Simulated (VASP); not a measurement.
GaN: single-point calculation

System: GaN (I4/mmm, 2 atoms in the cell).
Method: DFT, plane waves, PAW, settings varied from a PBE run (VASP 6.6.1).

The structure was built on a prototype by a generator. The geometry comes from this level: r2SCAN (a point of a series of strains).

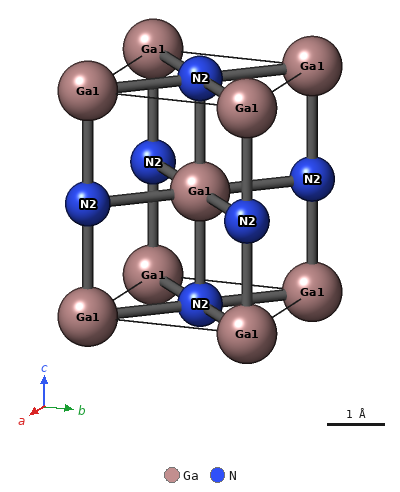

Fig. 1: The structure as given in the input (ball-and-stick view of the cell 2 times as large as that of the calculation, set on its symmetry axes, seen slightly off an axis; atoms are numbered from 1 in the order of the input). An atom can appear more than once, as a periodic image. Near neighbours in the periodic cell (some may lie outside the picture): Ga has 6 N at 2.07 to 2.15 Å; N has 6 Ga at 2.07 to 2.15 Å.

### Outcome

```csv
quantity,value
outcome,refused by the program
space group (tolerance 0.01 Å),I4/mmm (139)
hardware,"1 CPU thread, shared host"
```

### Diagnosis

Some settings of this run were drawn to be unusual or wrong (NELM = 70; ISPIN = 2; MAGMOM = 1.0). The program refused the input: “ERROR: You have set 1 value(s) for MAGMOM; however for spin-polarized calculations (ISPIN=2), MAGMOM has to be a list of NIONS values. NIONS=2 in your calculation. ----> I REFUSE TO CONTINUE WITH THIS SICK JOB ... BYE!!! <----”

### INCAR
```
ENCUT = 520.000000
SIGMA = 0.020000
EDIFF = 1.00e-07
GGA = PE
PREC = Accurate
IBRION = -1
ISIF = 2
ISMEAR = -1
NBANDS = 16
NSW = 0
LASPH = .TRUE.
LCHARG = .FALSE.
LWAVE = .FALSE.
LREAL = .FALSE.
NELM = 70
ISPIN = 2
MAGMOM = 1.0
```

### KPOINTS
```
KPOINTS created by Atomic Simulation Environment
0
Gamma
10 10 10
0 0 0
```

### POSCAR
```
Ga N
 1.0000000000000000
     0.0000000000000000    2.1506855389999999    2.0694121833999999
     2.1506855389999999    0.0000000000000000    2.0694121833999999
     2.1506855389999999    2.1506855389999999    0.0000000000000000
 Ga  N
   1   1
Cartesian
  0.0000000000000000  0.0000000000000000  0.0000000000000000
  2.1506855389999995  2.1506855389999995  2.0694121833999994
```

Launched with:
```bash
mpirun -np 1 vasp_std
```

The VASP run behind this (2 atoms in its input) lasted 0.8 s of wall time on one MPI rank of Intel Xeon Platinum 8488C. The machine was shared with other jobs.
